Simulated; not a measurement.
# BAs: geometry relaxation (part 1 of 2)

BAs (P-6m2, 2 atoms in the cell), computed with DFT, LDA, PAW with the program's default frozen-core files, scalar-relativistic, no spin polarisation.

The structure was built on a prototype by a generator; it need not be a known phase. Its volume is 0.66 times that of the source entry. It belongs to a series of runs on one base structure; here: WC relaxed under pressure, PAW files. Figures and captions count atoms from 1; the log counts them from 0 in places.

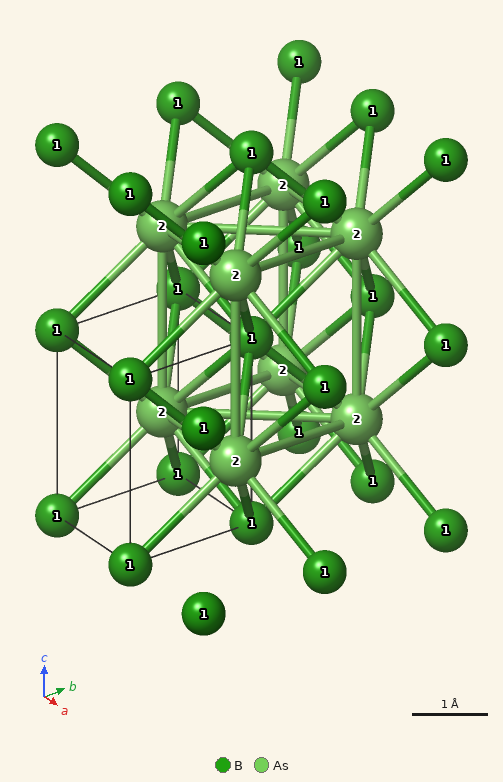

Figure 1. The input geometry (ball-and-stick view of the cell of the calculation, repeated 2 × 2 × 2, seen slightly off an axis; atoms are numbered from 1 in the order of the input). An atom can appear more than once, as a periodic image. Near neighbours in the periodic cell (some may lie outside the picture): B has 6 As at 1.99 Å; As has 8 As at 2.58 to 2.63 Å and 6 B at 1.99 Å.

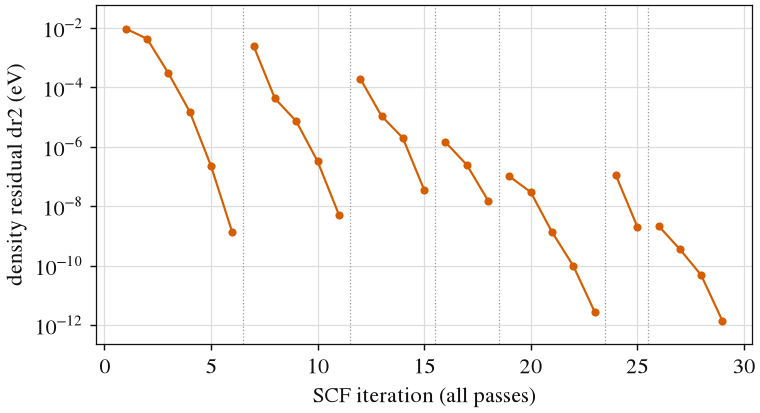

Figure 2. Convergence of the self-consistent field: density residual dr2 against the SCF iteration. The dotted lines part the SCF passes of the relaxation: geometry steps, rejected trials and re-solves on a re-selected basis. The 7 passes take 2 to 6 iterations each, 29 in all.

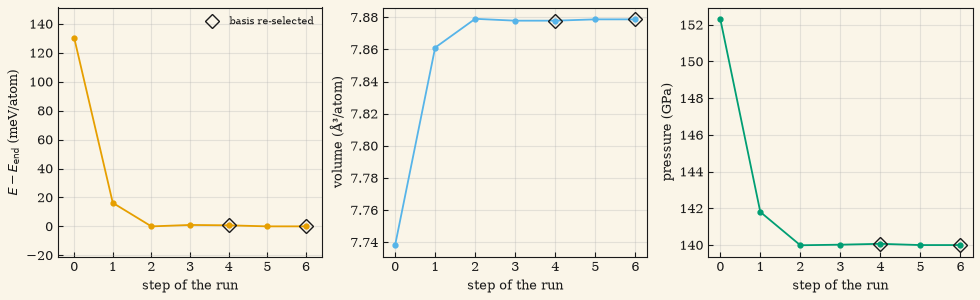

Figure 3. Progress of the relaxation, step by step (the first geometry is step 0 here and step 1 in the log).

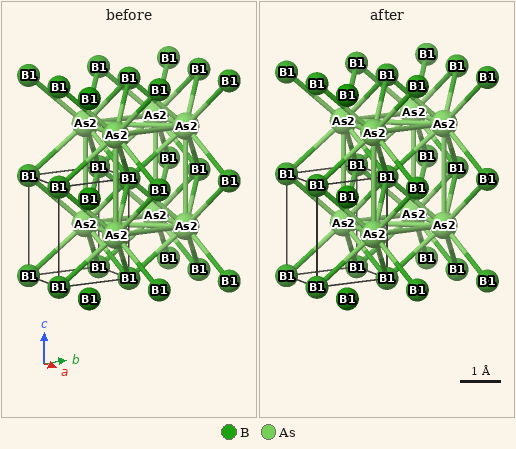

Figure 4. Before (left) and after (right) the relaxation, at one scale (ball-and-stick view of the cell of the calculation, repeated 2 × 2 × 2, seen slightly off an axis). No atom moves by more than 0.005 Å relative to the cell. Cell: a = b 2.632 → 2.634 Å (+0.1 %), c 2.579 → 2.623 Å (+1.7 %). Volume +1.8 %. Among the contacts that change: As2–As2 2.579 → 2.623 Å, B1–As2 1.993 → 2.008 Å. The space group stays P-6m2 (No. 187). After 4 geometry steps the energy has fallen by 130 meV per atom. All forces vanish by symmetry, so only the cell relaxes. The pressure goes from 152.33 to 140.00 GPa. The energy change given includes the shifts at the re-selections in mid-walk, which come without any move. A last SCF at the same geometry on a re-selected plane-wave basis shifts the energy by next to nothing (0.0 meV per atom). (Atoms are counted from 1 in the order of the input.)

The input and output of the run follow.

### Input file
```yaml
crystal:
  lattice:
    - [2.6321034782, 0.0, 0.0]
    - [-1.3160517391, 2.2794684775, 0.0]
    - [0.0, 0.0, 2.5794614086]
  atoms:
    - { symbol: B, position: [0.0, 0.0, 0.0] }
    - { symbol: As, position: [0.3333333333, 0.6666666667, 0.5] }
kpoints:
  mp_grid: { grid: [18, 18, 16] }
scf:
  occupations: { method: fermi_dirac, width: 0.08 }
hamiltonian:
  xc: lda
  pseudopotentials: { kind: paw }
output:
  forces: true
  stress: true
  eigenvalues: true
relax:
  f_tol: 0.005
  max_steps: 40
  cell: { p_target: 140.0, stress_tol: 0.07 }
```

Launched with:
```bash
dft run input.yaml --threads 1 --pin off --max-ram 3584MiB --backend cpu --events-out ev --progress --plain --runs-dir out
```

### The program's output
```
Engine: dft, aarch64-unknown-linux-gnu
Pseudopotentials: kind: paw
Pseudopotential: B, paw, valence charge 3, recommended cutoff 420 eV (normal), B.paw
Pseudopotential: As, paw, valence charge 15, recommended cutoff 420 eV (normal), As.paw
Functional definition: SPW92
  exchange = slater_x
  correlation = pw_c
Crystal: 2 atoms, lattice volume = 15.476 Å³
Basis set: ecut = 420 eV, 315 PW (Γ)
Bands: 13, of which v1, the nominal top of the filled ones, is band 9 counted from 1 (8 counted from 0)
Symmetry: 12 space group operations
Space group: P-6m2 (ITA 187), of the structure as read, at distance tolerance 2.5e-5 Å
k-points: 333 of 5184 (time reversal used)
Non-local potential: B, projectors of the file, l = 0: 2, l = 1: 2, l = 2: 1
Non-local potential: As, projectors of the file, l = 0: 2, l = 1: 2, l = 2: 3, l = 3: 1
PAW form: soft (Blöchl's): semilocal exchange-correlation on the pseudo side does not see the compensation charge
PAW frozen core: B, regenerated for the run's functional, and the local potential with it (the file was generated under x = pbe(κ = 0.804, μ = 0.2195149727645171), c = pbe(β = 0.06672455060314922))
PAW frozen core: As, regenerated for the run's functional, and the local potential with it (the file was generated under x = pbe(κ = 0.804, μ = 0.2195149727645171), c = pbe(β = 0.06672455060314922))
PAW one-centre angular grid: B, 110 points (default); XC on 64 Gauss nodes
PAW one-centre angular grid: As, 590 points (default); XC on 64 Gauss nodes
Initial density: superposition of atomic densities (neutral atoms: chi_scale 0, normalization atom), corrected by the library's trained network
Initial wavefunctions: pseudopotential atomic-orbital guess
Functional: x = slater, c = lda
SCF iter   1: F=—  HF=-4918.479842 eV  |F-HF|=—  |Δ(HF+E_count)|=         —  Δρ=1.07e-2  dr2=9.44e-3  ethr=1.77e-3  ⟨swp⟩=4.7  Hψ=22954  notcnv=0
preconditioner: auto → none  [metal: Δε(μ)=0.006 eV  Ē_g=31.606 eV  σ=0.080 eV  W_gap=0.02  n_scr=8 (ndim 8)  ℏωp=40.0 eV  f_vac=0.000  D(μ)=0.60/eV (n_scr^D=2)  sad-step TF]
SCF iter   2: F=—  HF=-4918.476568 eV  |F-HF|=—  |Δ(HF+E_count)|=   3.27e-3  Δρ=6.73e-3  dr2=4.30e-3  ethr=5.25e-5  ⟨swp⟩=2.0  Hψ=9346  notcnv=0
SCF iter   3: F=—  HF=-4918.475343 eV  |F-HF|=—  |Δ(HF+E_count)|=   1.22e-3  Δρ=1.47e-3  dr2=2.99e-4  ethr=2.39e-5  ⟨swp⟩=2.3  Hψ=6508  notcnv=0
SCF iter   4: F=—  HF=-4918.475124 eV  |F-HF|=—  |Δ(HF+E_count)|=   2.20e-4  Δρ=2.98e-4  dr2=1.53e-5  ethr=1.66e-6  ⟨swp⟩=2.0  Hψ=7276  notcnv=0
SCF iter   5: F=—  HF=-4918.475118 eV  |F-HF|=—  |Δ(HF+E_count)|=   5.50e-6  Δρ=5.78e-5  dr2=2.26e-7  ethr=8.51e-8  ⟨swp⟩=2.0  Hψ=5292  notcnv=0
SCF iter   6: F=-4918.475118 eV  HF=-4918.475118 eV  |F-HF|=7.82e-11  |Δ(HF+E_count)|=   5.42e-8  Δρ=4.45e-6  dr2=1.31e-9  ethr=5.56e-10  ⟨swp⟩=5.1  Hψ=20419  notcnv=0
SCF 1 converged in 6 iterations: F = -4918.475118 eV  dr2 = 1.31e-9
  greatest PAW one-centre occupation: 1.000 electrons in one spin orbital (limit 2), on the As atom at site 1 (counted from 0), in its partial waves of l = 2
relax step   1: F+E_penalty+E_count = -4918.47511839 eV  Δ(F+E_penalty+E_count) = +0.000e0 eV  max|allowed force component| = 1.665e-16 eV/Å  Δτ_max = 0.0000 Å  P = +152.325 GPa  Ω = 15.476 Å³  (6 SCF iters, dr2 threshold 1.00e-7 eV, accepted)
Crystal: 2 atoms, lattice volume = 15.722 Å³
Initial density: handed on by an earlier stage of this run
Initial wavefunctions: those handed on with the density
iter 1 solved again at ethr=1.35e-5 eV; its pass at ethr=3.10e-3 eV (dr2=2.43e-3 eV) is discarded
SCF iter   1: F=—  HF=-4918.704394 eV  |F-HF|=—  |Δ(HF+E_count)|=         —  Δρ=3.73e-3  dr2=2.44e-3  ethr=1.35e-5  ⟨swp⟩=1.5  Hψ=25971  notcnv=0
preconditioner: auto → none  [metal: Δε(μ)=0.018 eV  Ē_g=31.494 eV  σ=0.080 eV  W_gap=0.06  n_scr=8 (ndim 8)  ℏωp=39.7 eV  f_vac=0.000  D(μ)=0.63/eV (n_scr^D=2)]
SCF iter   2: F=—  HF=-4918.703500 eV  |F-HF|=—  |Δ(HF+E_count)|=   8.94e-4  Δρ=6.72e-4  dr2=4.22e-5  ethr=1.35e-5  ⟨swp⟩=2.0  Hψ=5388  notcnv=0
SCF iter   3: F=—  HF=-4918.703485 eV  |F-HF|=—  |Δ(HF+E_count)|=   1.45e-5  Δρ=3.19e-4  dr2=7.24e-6  ethr=2.35e-7  ⟨swp⟩=2.1  Hψ=7017  notcnv=0
SCF iter   4: F=—  HF=-4918.703487 eV  |F-HF|=—  |Δ(HF+E_count)|=   1.14e-6  Δρ=7.16e-5  dr2=3.25e-7  ethr=4.02e-8  ⟨swp⟩=2.6  Hψ=6448  notcnv=0
SCF iter   5: F=-4918.703487 eV  HF=-4918.703487 eV  |F-HF|=1.39e-9  |Δ(HF+E_count)|=   1.91e-7  Δρ=1.02e-5  dr2=5.23e-9  ethr=1.11e-9  ⟨swp⟩=5.0  Hψ=20690  notcnv=0
SCF 2 converged in 5 iterations: F = -4918.703487 eV  dr2 = 5.23e-9
relax step   2: F+E_penalty+E_count = -4918.70348678 eV  Δ(F+E_penalty+E_count) = -2.284e-1 eV  max|allowed force component| = 3.331e-16 eV/Å  Δτ_max = 0.0000 Å  P = +141.802 GPa  Ω = 15.722 Å³  energy of the carried Pulay correction = -3.926e-4 eV  (5 SCF iters, dr2 threshold 2.00e-7 eV, accepted)
Crystal: 2 atoms, lattice volume = 15.758 Å³
iter 1 solved again at ethr=1.10e-6 eV; its pass at ethr=3.10e-3 eV (dr2=1.98e-4 eV) is discarded
SCF iter   1: F=—  HF=-4918.736100 eV  |F-HF|=—  |Δ(HF+E_count)|=         —  Δρ=1.21e-3  dr2=1.98e-4  ethr=1.10e-6  ⟨swp⟩=2.3  Hψ=28150  notcnv=0
preconditioner: auto → none  [metal: Δε(μ)=0.016 eV  Ē_g=31.436 eV  σ=0.080 eV  W_gap=0.05  n_scr=8 (ndim 8)  ℏωp=39.7 eV  f_vac=0.000  D(μ)=0.64/eV (n_scr^D=2)]
SCF iter   2: F=—  HF=-4918.736037 eV  |F-HF|=—  |Δ(HF+E_count)|=   6.26e-5  Δρ=4.16e-4  dr2=1.09e-5  ethr=1.10e-6  ⟨swp⟩=2.0  Hψ=5306  notcnv=0
SCF iter   3: F=—  HF=-4918.736035 eV  |F-HF|=—  |Δ(HF+E_count)|=   2.06e-6  Δρ=1.86e-4  dr2=1.99e-6  ethr=6.08e-8  ⟨swp⟩=2.1  Hψ=7284  notcnv=0
SCF iter   4: F=-4918.736035 eV  HF=-4918.736035 eV  |F-HF|=5.14e-8  |Δ(HF+E_count)|=   1.96e-7  Δρ=2.39e-5  dr2=3.60e-8  ethr=1.11e-9  ⟨swp⟩=2.7  Hψ=17533  notcnv=0
SCF 3 converged in 4 iterations: F = -4918.736035 eV  dr2 = 3.60e-8
relax step   3: F+E_penalty+E_count = -4918.73603504 eV  Δ(F+E_penalty+E_count) = -3.255e-2 eV  max|allowed force component| = 7.864e-17 eV/Å  Δτ_max = 0.0000 Å  P = +139.987 GPa  Ω = 15.758 Å³  energy of the carried Pulay correction = -4.507e-4 eV  (4 SCF iters, dr2 threshold 2.00e-7 eV, accepted)
Crystal: 2 atoms, lattice volume = 15.756 Å³
iter 1 solved again at ethr=8.16e-9 eV; its pass at ethr=3.10e-3 eV (dr2=1.47e-6 eV) is discarded
SCF iter   1: F=—  HF=-4918.734041 eV  |F-HF|=—  |Δ(HF+E_count)|=         —  Δρ=1.44e-4  dr2=1.43e-6  ethr=8.16e-9  ⟨swp⟩=2.0  Hψ=27453  notcnv=0
preconditioner: auto → none  [metal: Δε(μ)=0.020 eV  Ē_g=31.434 eV  σ=0.080 eV  W_gap=0.06  n_scr=8 (ndim 8)  ℏωp=39.7 eV  f_vac=0.000  D(μ)=0.64/eV (n_scr^D=2)]
SCF iter   2: F=—  HF=-4918.734040 eV  |F-HF|=—  |Δ(HF+E_count)|=   2.54e-7  Δρ=6.74e-5  dr2=2.49e-7  ethr=7.96e-9  ⟨swp⟩=1.1  Hψ=4361  notcnv=0
SCF iter   3: F=-4918.734040 eV  HF=-4918.734040 eV  |F-HF|=8.30e-9  |Δ(HF+E_count)|=   2.46e-8  Δρ=1.28e-5  dr2=1.56e-8  ethr=1.11e-9  ⟨swp⟩=3.5  Hψ=13126  notcnv=0
SCF 4 converged in 3 iterations: F = -4918.734040 eV  dr2 = 1.56e-8
```

Time and hardware: the run behind this (2 atoms in its input) took 52 s on one thread of Arm Neoverse V1, with a peak memory of 0.38 GiB. The host was shared, and the program was a development build.
